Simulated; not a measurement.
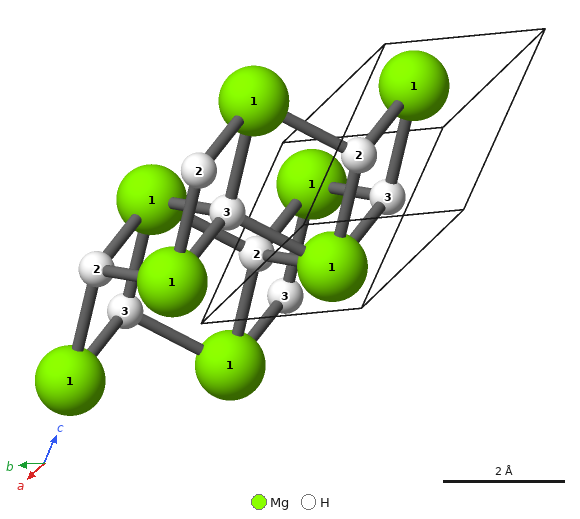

Starting structure of a crystal of MgH2 (a generated structure, set up in Immm). Style: ball-and-stick. Shown: the cell of the calculation, repeated 2 × 2 × 1 with one cell outlined, from a free direction.

These are results of an electronic-structure code, DFT PBE, scalar-relativistic, plane waves, PAW, not measurements.

Input
```yaml
crystal:
  lattice:
    - [-1.6657876729, 1.6958416285, 2.3787852496]
    - [1.6657876729, -1.6958416285, 2.3787852496]
    - [1.6657876729, 1.6958416285, -2.3787852496]
  atoms:
    - { symbol: Mg, position: [0.5, 0.5, 0.0] }
    - { symbol: H, position: [0.249153751, 0.749153751, 0.5] }
    - { symbol: H, position: [0.750846249, 0.250846249, 0.5] }
basis:
  ecutwfc: 420
kpoints:
  mp_grid: { grid: [20, 20, 20] }
hamiltonian:
  xc: pbe
scf:
  occupations: { method: gaussian, width: 0.1 }
output:
  forces: true
  stress: true
  eigenvalues: true
relax:
  adjacent_minimum: "off"
  f_tol: 0.01
  max_steps: 80
  cell: { stress_tol: 0.05 }
```

Command:
```bash
dft run input.yaml --threads 1 --pin off --max-ram 2560MiB --backend cpu --events-out ev --progress --plain --runs-dir out
```

> Where does the relaxation end?

After 4 accepted moves (5 points after the start) the energy has fallen by 0.2 meV per cell of the calculation. Largest force component: 0.0026 eV/Å at the start, 0.00043 eV/Å at the end. Pressure: 0.10 GPa at the start and 0.00 GPa at the end. The SCF was repeated once at an unchanged geometry on a basis and grid sized afresh for the cell, which shifted the energy by less than 0.05 meV per cell of the calculation at most. The atoms keep their places relative to the cell (all moves are under 0.005 Å). The drawn cell changes as follows: a = b = c 3.363 → 3.364 Å (0.0 %), α 120.6° → 120.1°, β 119.4° → 119.9°; the volume changes by +0.1 %. Among the contacts that change: Mg1–H2 2.049 → 2.059 Å, Mg1–H2 (another image) 2.069 → 2.061 Å. The space group (tolerance 0.01 Å) goes from Immm (No. 71) to Fm-3m (No. 225). Cost: 100 s on 1 thread of Arm Neoverse V1 (shared host), peak memory 0.61 GiB.

Step by step:

| step | E − E(0), meV/atom | largest force component, eV/Å | pressure, GPa | volume, Å³/atom | note |
| --- | --- | --- | --- | --- | --- |
| 0 | 0.00 | 0.0026 | 0.10 | 8.960 |  |
| 1 | 0.00 | 0.0138 | -0.02 | 8.979 |  |
| 2 | -0.01 | 0.0053 | -0.02 | 8.978 |  |
| 3 | -0.04 | 0.0001 | -0.01 | 8.975 |  |
| 4 | -0.05 | 0.0005 | 0.00 | 8.973 |  |
| 5 | -0.07 | 0.0004 | 0.00 | 8.973 | same geometry, new basis |

Final geometry:

```
CELL_PARAMETERS angstrom
-1.68067 1.68338 2.37874
1.68067 -1.68338 2.37874
1.68067 1.68338 -2.37874
ATOMIC_POSITIONS crystal
Mg 0.50000 0.50000 0.00000
H 0.24992 0.74992 0.50000
H 0.75008 0.25008 0.50000
```

The end point in the same view:

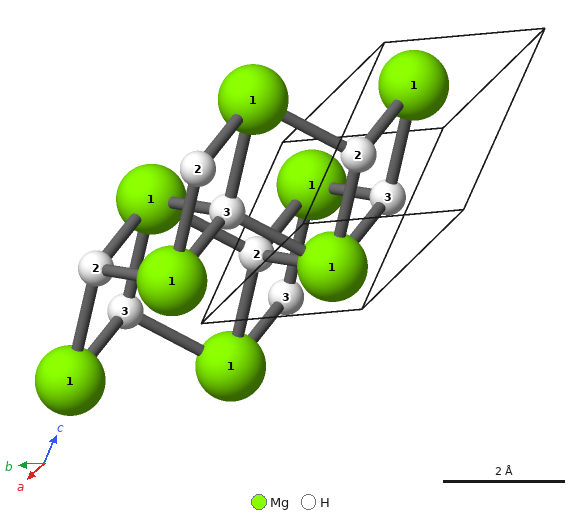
